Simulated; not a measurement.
Given this structure:

```
K Yb S
1.0
     3.97598    0.00000    0.00000
    -1.98799    3.44330    0.00000
     0.00000    0.00000   21.65148
K Yb S
3 3 6
Direct
  0.66667 0.33333 0.83333
  0.33333 0.66667 0.16667
  0.00000 0.00000 0.50000
  0.00000 0.00000 0.00000
  0.66667 0.33333 0.33333
  0.33333 0.66667 0.66667
  0.33333 0.66667 0.93337
  0.00000 0.00000 0.73330
  0.00000 0.00000 0.26670
  0.66667 0.33333 0.06663
  0.66667 0.33333 0.60003
  0.33333 0.66667 0.39997
```

What does this file describe?

Answer. Chemical formula KYbS$_{2}$. The lattice is rhombohedral (trigonal R) and the space group R-3m (No. 166). The structure is of the kind named α-NaFeO₂ type. The cell has 12 atoms, namely 3 K, 3 Yb, 6 S. K bonds to six S in a distorted octahedral arrangement at 3.16 Å. Around each Yb lie six S in an octahedral arrangement at 2.71 Å. The S atoms are each bonded to three K and three Yb in a distorted octahedral arrangement (3.16 Å to K, 2.71 Å to Yb). With all bonds counted the structure is a three-dimensional framework. Leaving out the bonds to K, what remains is YbS2 layers parallel to (001).

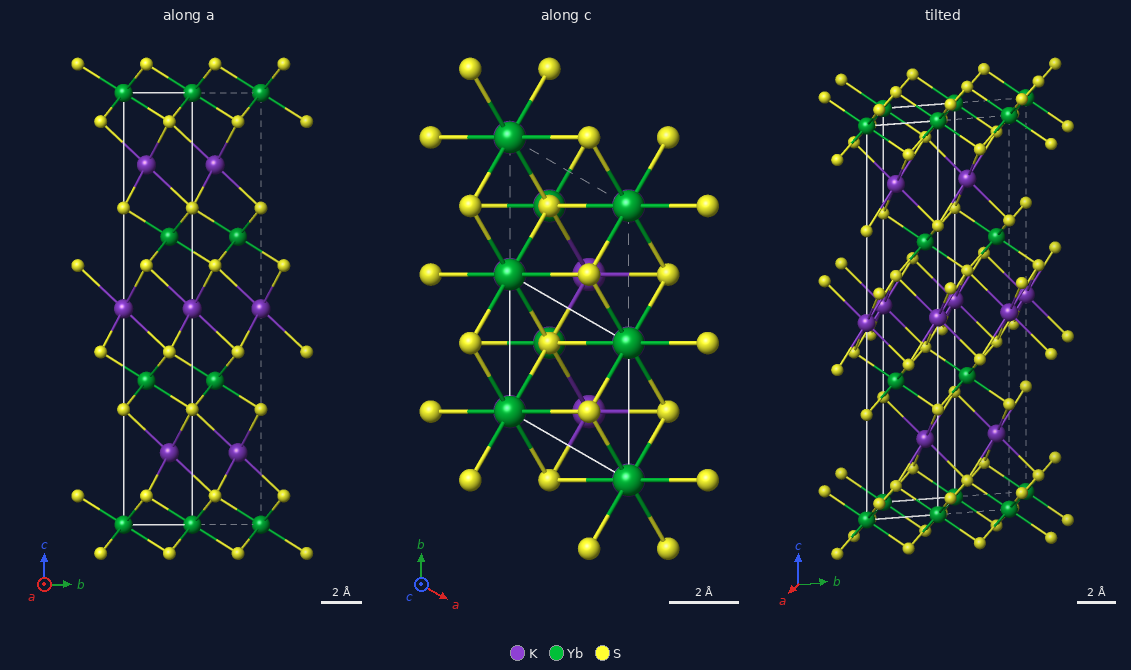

The figure gives a ball-and-stick picture of the atoms, viewed along the a axis, along the c axis and slightly off an axis. One conventional unit cell is drawn solid; the view covers 1×2×1 cells. Some atoms of the next cells are drawn as well. Colours: potassium purple, ytterbium green, sulfur yellow.

Provenance: a structure type known for this compound. Earlier steps of the study, as a rule a relaxation of our own, may have changed the cell and positions, so they can lie some per cent off the listed ones. It was set up as input for a calculation with the program.

Timing: the PBE+U single point with spin-orbit coupling behind this (4 atoms in its input) was stopped at its time limit after 6.4 min of wall time on 4 threads of Arm Neoverse V1, with a peak memory of 3.4 GiB. Launch command: `dft run input.yaml --threads 4 --pin off --max-ram 9216MiB --backend cpu --events-out ev --progress --plain --runs-dir out`. The host was shared, and the program was a development build.
